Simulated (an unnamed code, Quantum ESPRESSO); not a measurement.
# honeycomb CdS, layer by layer, part 2 of 7

Wanted: polarisability and band edges of honeycomb CdS, layer by layer.

Quantum ESPRESSO 7.5; plane-wave DFT, PBE, SG15 norm-conserving pseudopotentials; geometry by the unnamed code with PAW datasets.

So far. Step 2 (Geometry from the unnamed code, 1 layer): Little changed from the start: no atom moved by 0.005 Å and no cell edge by 0.1 %.

## Step 3: Self-consistent run, 1 layer: no field

The zero-field run is the reference. tefield and dipfield are on already, so that all runs share k-points and boundary.

Level of this step: plane-wave DFT, PBE, SG15 norm-conserving pseudopotentials (Quantum ESPRESSO 7.5).

File n1.f0.in:

```
&control
  prefix = 'n1.f0'
  outdir = './out'
  pseudo_dir = './pseudo'
  calculation = 'scf'
  tprnfor = .true.
  tefield = .true.
  dipfield = .true.
/
&system
  ibrav = 0
  nat = 2
  ntyp = 2
  ecutwfc = 60
  ecutrho = 240
  occupations = 'smearing'
  smearing = 'fd'
  degauss = 0.004
  edir = 3
  emaxpos = 0.97
  eopreg = 0.04
  eamp = 0.0
  nbnd = 17
/
&electrons
  conv_thr = 1e-09
  mixing_beta = 0.4
  electron_maxstep = 120
  mixing_mode = 'plain'
/
ATOMIC_SPECIES
  S   32.0600  S_ONCV_PBE-1.2.upf
  Cd  112.4140  Cd_ONCV_PBE-1.2.upf
CELL_PARAMETERS angstrom
  4.25000000000932 0.00000000000000 0.00000000000000
  -2.12500000000466 3.68060796609193 0.00000000000000
  0.00000000000000 0.00000000000000 17.00000000000000
ATOMIC_POSITIONS crystal
  S   0.666666666667 0.333333333333 0.500000000000
  Cd  0.333333333333 0.666666666667 0.500000000000
K_POINTS automatic
  6 6 1 0 0 0
```

Command:

```sh
$ OMP_NUM_THREADS=1 mpirun -n 4 pw.x -nk 2 -in n1.f0.in > n1.f0.out
```

Log:

```text
Program PWSCF v.7.5 starts
[citation notice left out]

     Parallel version (MPI & OpenMP), running on       4 processor cores
     Number of MPI processes:                 4
     Threads/MPI process:                     1

     MPI processes distributed on     1 nodes
[...]
Current dimensions of program PWSCF are:
     Max number of different atomic species (ntypx) = 10
     Max number of k-points (npk) =  40000
     Max angular momentum in pseudopotentials (lmaxx) =  4
     Presently no symmetry can be used with electric field

     K-points division:     npool     =       2
     R & G space division:  proc/nbgrp/npool/nimage =       2
     Subspace diagonalization in iterative solution of the eigenvalue problem:
     a serial algorithm will be used

     Parallelization info
     --------------------
     sticks:   dense  smooth     PW     G-vecs:    dense   smooth      PW
     Min         534     534    156                56378    56378    9366
     Max         535     535    157                56389    56389    9381
     Sum        1069    1069    313               112767   112767   18747

     Using Slab Decomposition

     bravais-lattice index     =            0
     lattice parameter (alat)  =       8.0313  a.u.
     unit-cell volume          =    1794.5436 (a.u.)^3
     number of atoms/cell      =            2
     number of atomic types    =            2
     number of electrons       =        26.00
     number of Kohn-Sham states=           17
     kinetic-energy cutoff     =      60.0000  Ry
     charge density cutoff     =     240.0000  Ry
     scf convergence threshold =      1.0E-09
     mixing beta               =       0.4000
     number of iterations used =            8  plain     mixing
     Exchange-correlation= PBE
                           (   1   4   3   4   0   0   0)

     celldm(1)=   8.031336  celldm(2)=   0.000000  celldm(3)=   0.000000
     celldm(4)=   0.000000  celldm(5)=   0.000000  celldm(6)=   0.000000

     crystal axes: (cart. coord. in units of alat)
               a(1) = (   1.000000   0.000000   0.000000 )
               a(2) = (  -0.500000   0.866025   0.000000 )
               a(3) = (   0.000000   0.000000   4.000000 )

     reciprocal axes: (cart. coord. in units 2 pi/alat)
               b(1) = (  1.000000  0.577350 -0.000000 )
               b(2) = (  0.000000  1.154701  0.000000 )
               b(3) = (  0.000000 -0.000000  0.250000 )

     PseudoPot. # 1 for S  read from file:
     ./pseudo/S_ONCV_PBE-1.2.upf
     Pseudo is Norm-conserving, Zval =  6.0
     Generated using ONCVPSP code by D. R. Hamann
     Using radial grid of  602 points,  4 beta functions with:
                l(1) =   0
                l(2) =   0
                l(3) =   1
                l(4) =   1

     PseudoPot. # 2 for Cd read from file:
     ./pseudo/Cd_ONCV_PBE-1.2.upf
     Pseudo is Norm-conserving, Zval = 20.0
     Generated using ONCVPSP code by D. R. Hamann
     Using radial grid of  602 points,  6 beta functions with:
                l(1) =   0
                l(2) =   0
                l(3) =   1
                l(4) =   1
                l(5) =   2
                l(6) =   2

     atomic species   valence    mass     pseudopotential
     S                 6.00    32.06000     S ( 1.00)
     Cd               20.00   112.41400     Cd( 1.00)

     No symmetry found

   Cartesian axes

     site n.     atom                  positions (alat units)
         1        S      tau(   1) = (   0.5000000   0.2886751   2.0000000  )
         2        Cd     tau(   2) = (  -0.0000000   0.5773503   2.0000000  )

     number of k points=    20  Fermi-Dirac smearing, width (Ry)=  0.0040
                       cart. coord. in units 2pi/alat
        k(    1) = (   0.0000000   0.0000000   0.0000000), wk =   0.0555556
        k(    2) = (   0.0000000   0.1924501   0.0000000), wk =   0.1111111
        k(    3) = (   0.0000000   0.3849002   0.0000000), wk =   0.1111111
        k(    4) = (   0.0000000  -0.5773503   0.0000000), wk =   0.0555556
        k(    5) = (   0.1666667   0.0962250   0.0000000), wk =   0.1111111
        k(    6) = (   0.1666667   0.2886751   0.0000000), wk =   0.1111111
        k(    7) = (   0.1666667   0.4811252   0.0000000), wk =   0.1111111
        k(    8) = (   0.1666667  -0.4811252   0.0000000), wk =   0.1111111
        k(    9) = (   0.1666667  -0.2886751   0.0000000), wk =   0.1111111
        k(   10) = (   0.1666667  -0.0962250   0.0000000), wk =   0.1111111
[...]
k(   20) = (  -0.5000000  -0.8660254   0.0000000), wk =   0.0555556

     Dense  grid:   112767 G-vectors     FFT dimensions: (  40,  40, 160)

     Initial potential from superposition of free atoms

     starting charge      25.9552, renormalised to      26.0000

     negative rho (up, down):  2.534E-04 0.000E+00

     Adding external electric field

     Computed dipole along edir(3) :
        Dipole                0.0000 Ry au,          0.0000 Debye
        Dipole field          0.0000 Ry au,

        Potential amp.       -0.0000 Ry
        Total length         30.8403 bohr

     Starting wfcs are random

     Self-consistent Calculation

     iteration #  1     ecut=    60.00 Ry     beta= 0.40
     Davidson diagonalization with overlap
     ethr =  1.00E-02,  avg # of iterations = 12.7

     Threshold (ethr) on eigenvalues was too large:
     Diagonalizing with lowered threshold

     Davidson diagonalization with overlap
     ethr =  7.54E-04,  avg # of iterations =  1.6

     negative rho (up, down):  2.881E-05 0.000E+00

     Adding external electric field

     Computed dipole along edir(3) :
        Dipole               -0.0005 Ry au,         -0.0013 Debye
        Dipole field         -0.0000 Ry au,

        Potential amp.        0.0002 Ry
        Total length         30.8403 bohr

     total energy              =    -331.34200540 Ry
     estimated scf accuracy    <       0.19085646 Ry

     iteration #  2     ecut=    60.00 Ry     beta= 0.40
[...]
negative rho (up, down):  9.632E-06 0.000E+00

[...]
Dipole                0.0000 Ry au,          0.0001 Debye
[...]
total energy              =    -331.38117452 Ry
     estimated scf accuracy    <       0.00745097 Ry

     iteration #  3     ecut=    60.00 Ry     beta= 0.40
[...]
negative rho (up, down):  1.043E-07 0.000E+00

[...]
Dipole                0.0000 Ry au,          0.0001 Debye
[...]
total energy              =    -331.38123317 Ry
     estimated scf accuracy    <       0.00252305 Ry

     iteration #  4     ecut=    60.00 Ry     beta= 0.40
[...]
negative rho (up, down):  7.341E-08 0.000E+00

[...]
Dipole                0.0001 Ry au,          0.0001 Debye
[...]
total energy              =    -331.38140853 Ry
     estimated scf accuracy    <       0.00006526 Ry

     iteration #  5     ecut=    60.00 Ry     beta= 0.40
[...]
Dipole               -0.0001 Ry au,         -0.0002 Debye
[...]
total energy              =    -331.38142142 Ry
     estimated scf accuracy    <       0.00001149 Ry

     iteration #  6     ecut=    60.00 Ry     beta= 0.40
[...]
Dipole                0.0000 Ry au,          0.0000 Debye
[...]
total energy              =    -331.38142414 Ry
     estimated scf accuracy    <       0.00000383 Ry

     iteration #  7     ecut=    60.00 Ry     beta= 0.40
[...]
Dipole               -0.0000 Ry au,         -0.0000 Debye
[...]
total energy              =    -331.38142387 Ry
     estimated scf accuracy    <       0.00000082 Ry

     iteration #  8     ecut=    60.00 Ry     beta= 0.40
[...]
Dipole                0.0000 Ry au,          0.0001 Debye
[...]
total energy              =    -331.38142414 Ry
     estimated scf accuracy    <       0.00000006 Ry

     iteration #  9     ecut=    60.00 Ry     beta= 0.40
[...]
Dipole                0.0000 Ry au,          0.0000 Debye
[...]
total energy              =    -331.38142413 Ry
     estimated scf accuracy    <       0.00000003 Ry

     iteration # 10     ecut=    60.00 Ry     beta= 0.40
[...]
Dipole               -0.0000 Ry au,         -0.0000 Debye
[...]
End of self-consistent calculation

          k = 0.0000 0.0000 0.0000 ( 14035 PWs)   bands (ev):

  -104.6565 -65.7175 -65.7010 -65.7010 -14.9719 -11.0253 -11.0253 -10.4452
   -10.4452 -10.2171  -4.5019  -3.3330  -3.3330  -1.6914   1.8590   2.0410
     2.9907

          k = 0.0000 0.1925 0.0000 ( 14023 PWs)   bands (ev):

  -104.6565 -65.7175 -65.7011 -65.7010 -14.8880 -10.9748 -10.9555 -10.4743
   -10.4493 -10.1974  -4.6306  -4.2940  -3.7042  -0.5536   1.8866   2.3397
     3.1800

          k = 0.0000 0.3849 0.0000 ( 14095 PWs)   bands (ev):

  -104.6565 -65.7175 -65.7012 -65.7011 -14.7190 -10.8058 -10.8028 -10.5299
   -10.4574 -10.1500  -6.2097  -4.3518  -3.8228   0.3539   1.6237   2.9078
     3.8295

          k = 0.0000-0.5774 0.0000 ( 14116 PWs)   bands (ev):

  -104.6565 -65.7175 -65.7013 -65.7011 -14.6345 -10.7251 -10.6653 -10.5565
   -10.4615 -10.1107  -6.9141  -4.6457  -3.5461   0.4887   1.3316   3.8359
     4.3884

          k = 0.1667 0.0962 0.0000 ( 14023 PWs)   bands (ev):

  -104.6565 -65.7175 -65.7011 -65.7010 -14.8880 -10.9748 -10.9555 -10.4743
   -10.4493 -10.1974  -4.6306  -4.2940  -3.7042  -0.5536   1.8866   2.3397
     3.1799

          k = 0.1667 0.2887 0.0000 ( 14076 PWs)   bands (ev):

  -104.6565 -65.7175 -65.7012 -65.7011 -14.7614 -10.9005 -10.8072 -10.5126
   -10.4591 -10.1568  -5.7352  -4.4231  -3.9507   0.5354   1.7596   2.7915
     3.2942

[...]
the Fermi energy is    -2.4848 ev

!    total energy              =    -331.38142414 Ry
     estimated scf accuracy    <          4.7E-10 Ry
     smearing contrib. (-TS)   =      -0.00000000 Ry
     internal energy E=F+TS    =    -331.38142413 Ry

     The total energy is F=E-TS. E is the sum of the following terms:
     one-electron contribution =    -848.53399664 Ry
     hartree contribution      =     417.06986407 Ry
     xc contribution           =     -32.21043022 Ry
     ewald contribution        =     132.29313866 Ry
     electric field correction =       0.00000000 Ry

     convergence has been achieved in  10 iterations

     Forces acting on atoms (cartesian axes, Ry/au):

     atom    1 type  1   force =    -0.00000006   -0.00000003    0.00000036
     atom    2 type  2   force =     0.00000006    0.00000003   -0.00000036

     Total force =     0.000001     Total SCF correction =     0.000022
     SCF correction compared to forces is large: reduce conv_thr to get better values

[...]
=------------------------------------------------------------------------------=
   JOB DONE.
=------------------------------------------------------------------------------=
```

This step gave:

| Item | Value |
| --- | --- |
| free energy | -4508.6740 eV |
| Fermi energy | -2.485 eV |
| dipole along the normal | 0 e·Å |
| valence top, on the run's zero | -3.333 eV |
| conduction bottom, on the run's zero | -1.691 eV |
| gap by band count | 1.642 eV |

The run needed 10 iterations to bring the estimated error under 1e-09 Ry.

## Step 4: Electrostatic potential, 1 layer

plot_num = 11 writes the bare and Hartree potential. It leaves out exchange and correlation, which fade slowly, so it flattens close to the surface.

File n1.f0.pot.in:

```
&inputpp
  prefix = 'n1.f0'
  outdir = './out'
  filplot = 'n1.f0.pot.dat'
  plot_num = 11
/
```

Command:

```sh
$ OMP_NUM_THREADS=1 mpirun -n 4 pp.x -in n1.f0.pot.in > n1.f0.pot.out
```

Log:

```text
[banner, memory and clock lines left out]
Program POST-PROC v.7.5 starts

          URL

     ./out/n1.f0.save/

     IMPORTANT: XC functional enforced from input :
     Exchange-correlation= PBE
                           (   1   4   3   4   0   0   0)
     Any further DFT definition will be discarded
     Please, verify this is what you really want

     Adding external electric field

     Computed dipole along edir(3) :
        Dipole               -0.0000 Ry au,         -0.0000 Debye
        Dipole field         -0.0000 Ry au,

        Potential amp.        0.0000 Ry
        Total length         30.8403 bohr

     Calling punch_plot, plot_num =  11

     Adding external electric field

     Computed dipole along edir(3) :
        Dipole               -0.0000 Ry au,         -0.0000 Debye
        Dipole field         -0.0000 Ry au,

        Potential amp.        0.0000 Ry
        Total length         30.8403 bohr

     Writing data to file  n1.f0.pot.dat
     Message from routine chdens:
     namelist plot not found or invalid, exiting
```

Read from the output:

```
slope of the potential above                                          : 3.76e-5 eV/Å
upper vacuum line continued to the top atoms, over the valence top    : 5.794 eV
slope of the potential below                                          : -2.41e-5 eV/Å
lower vacuum line continued to the bottom atoms, over the valence top : 5.794 eV
vacuum level at the upper face over the valence top of the mesh       : 5.794 eV
vacuum level at the lower face over the valence top of the mesh       : 5.794 eV
```

Electrostatic potential energy of an electron, with the sawtooth; zero at the highest filled level of the SCF mesh. The potential energy, planar mean by z:

```tsv
z (Å)	potential energy, planar mean (eV)
0	5.79
2	5.79
4	5.79
6	5.75
8	-6.14
10	5.09
12	5.79
14	5.79
16	5.79
```

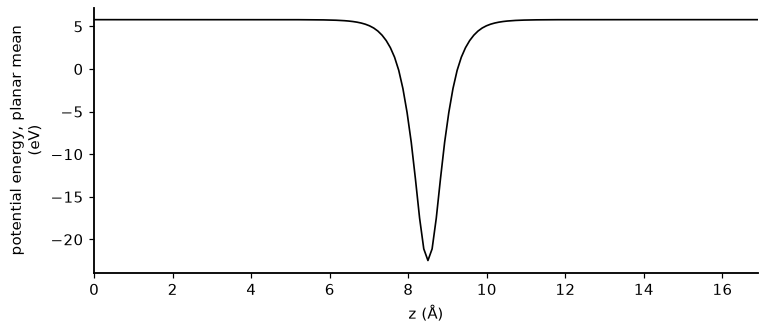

Potential energy, planar mean against z.

## Step 5: Self-consistent run, 1 layer: field 0.1 V/Å

eamp is the field in Hartree atomic units (1 a.u. = 51.42 V/Å). With dipfield on, it is the field in the vacuum beside an isolated sheet. The run starts from the density of the one before.

n1.f1.in is the input of step 3 with these lines changed:

```diff
@@ -1,3 +1,3 @@
 &control
-  prefix = 'n1.f0'
+  prefix = 'n1.f1'
   outdir = './out'
@@ -21,3 +21,3 @@
   eopreg = 0.04
-  eamp = 0.0
+  eamp = 0.00194469
   nbnd = 17
@@ -29,2 +29,3 @@
   mixing_mode = 'plain'
+  startingpot = 'file'
 /
```

Command:

```sh
$ cp -r out/n1.f0.save out/n1.f1.save
$ OMP_NUM_THREADS=1 mpirun -n 4 pw.x -nk 2 -in n1.f1.in > n1.f1.out
```

Log:

```text
[banner, memory and clock lines left out]
Program PWSCF v.7.5 starts
[...]
number of electrons       =        26.00
     number of Kohn-Sham states=           17
     kinetic-energy cutoff     =      60.0000  Ry
     charge density cutoff     =     240.0000  Ry
[...]
number of k points=    20  Fermi-Dirac smearing, width (Ry)=  0.0040
[...]
Dense  grid:   112767 G-vectors     FFT dimensions: (  40,  40, 160)
     The initial density is read from file :
[...]
Starting wfcs are random
[...]
estimated scf accuracy    <       0.00079585 Ry
[...]
estimated scf accuracy    <       0.00019554 Ry
[...]
estimated scf accuracy    <       0.00000282 Ry
[...]
estimated scf accuracy    <       0.00000100 Ry
[...]
estimated scf accuracy    <       0.00000012 Ry
[...]
estimated scf accuracy    <       0.00000002 Ry
[...]
estimated scf accuracy    <          6.9E-09 Ry
[...]
Computed dipole along edir(3) :
        Dipole                0.0429 Ry au,          0.1091 Debye
        Dipole field          0.0003 Ry au,
        E field amplitude [Ha a.u.]:  1.9447E-03
        Potential amp.        0.1014 Ry
        Total length         30.8403 bohr
[...]
the Fermi energy is    -2.4712 ev
!    total energy              =    -331.38150778 Ry
     estimated scf accuracy    <          4.3E-10 Ry
     smearing contrib. (-TS)   =      -0.00000000 Ry
     internal energy E=F+TS    =    -331.38150778 Ry
[...]
one-electron contribution =    -848.53307702 Ry
     hartree contribution      =     417.06899578 Ry
     xc contribution           =     -32.21041110 Ry
     ewald contribution        =     132.29313866 Ry
     electric field correction =      -0.00015410 Ry
     convergence has been achieved in   8 iterations
[...]
Total force =     0.001396     Total SCF correction =     0.000175
[...]
```

This step gave:

```
free energy                          : -4508.6751 eV
Fermi energy                         : -2.471 eV
dipole along the normal              : 0.02271 e·Å
valence top, on the run's zero       : -3.319 eV
conduction bottom, on the run's zero : -1.678 eV
gap by band count                    : 1.641 eV
```

## Step 6: Potential by pp.x, 1 layer

File n1.f1.pot.in:

```
&inputpp
  prefix = 'n1.f1'
  outdir = './out'
  filplot = 'n1.f1.pot.dat'
  plot_num = 11
/
```

Command:

```sh
$ OMP_NUM_THREADS=1 mpirun -n 4 pp.x -in n1.f1.pot.in > n1.f1.pot.out
```

Read from the output:

| Property | Result |
| --- | --- |
| slope of the potential above | 0.1000 eV/Å |
| upper vacuum line continued to the top atoms, over the valence top | 5.663 eV |
| slope of the potential below | 0.09997 eV/Å |
| lower vacuum line continued to the bottom atoms, over the valence top | 5.926 eV |

The slope in the vacuum is 0.100 eV/Å for an applied 0.10 V/Å, as it should be.

(Part 2 of 7 ends here.)

[Logs are printed without paths, hosts, clocks, repeated set-up lines and the standing remarks that a program may print on its own settings, such as how far it seeks lower states.]

[Hosts, paths, dates, database ids (printed as entryN), source tags and the programs' standing remarks are cut or masked in the printed files.]

[Maps of the electrostatic potential energy from the unnamed code leave out the sawtooth potential of an applied field or a dipole correction, so their vacuum need not be flat; planar profiles and work functions include it.]
